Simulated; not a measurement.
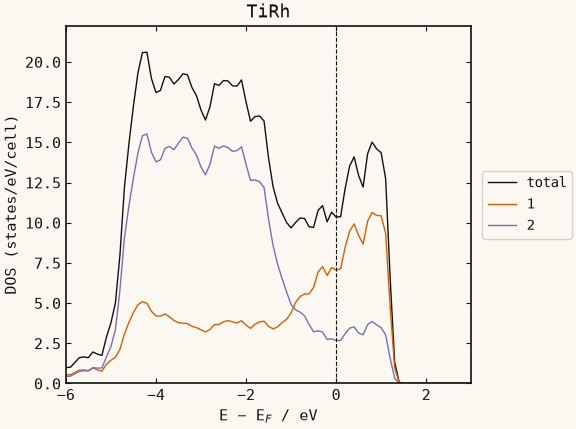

Density of states. Energies are counted from the Fermi level. The partial curves are projected on Löwdin-orthogonalised atomic shells.

Structure: TiRh, space group P1 (No. 1), 12 atoms in the cell.

Method: DFT PBE, scalar-relativistic, plane waves, PAW, no spin polarisation, 7×7×5 k mesh, 420 eV cutoff, Gaussian smearing of 0.1 eV.

Q: Assign each number in the legend. The candidates: Rh, Ti.

A: 1 is Ti; 2 is Rh.

Q: What is the density of states at the Fermi level?

A: It is a metal. The density of states at the Fermi level is about 11 per eV and cell (mean within 0.25 eV), or 0.89 per atom.

Cost: the PBE single point behind this (12 atoms in its input) took 2.1 min on 4 threads of Intel Xeon at 2.7 GHz, with a peak memory of 1.8 GiB. The host was shared, and the program was a development build.
